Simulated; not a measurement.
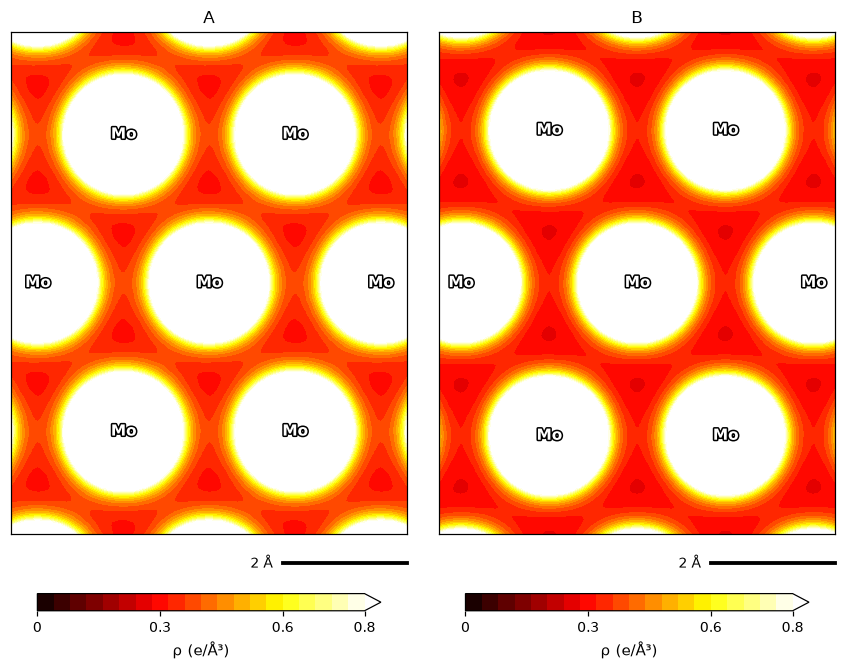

Mo. The valence pseudo-density of two cells that differ in size, on the (001) plane of each (indices in the axes of the calculation cell), at one length scale and on one colour scale; one has 14.8 and the other 16.0 Å³ an atom.

Method: DFT, PBE, plane waves (420 eV) with PAW, scalar-relativistic.

Q: Which is the denser cell? Describe the effect of the change.

A: Panel A is the smaller cell, by 8 % in volume. From the larger cell to the smaller, the shortest Mo–Mo contact goes from 2.83 to 2.75 Å, and the density at its midpoint from 0.32 to 0.36 e/Å³; the pressure goes from 0.3 to 24 GPa.

Run times: of two timed runs behind this (PBE equation of state), the shorter took 1.9 s of wall time and the longer 2.3 s, on one thread of Intel Xeon Platinum 8259CL (Skylake/Cascade Lake). Shared hosts; development build.
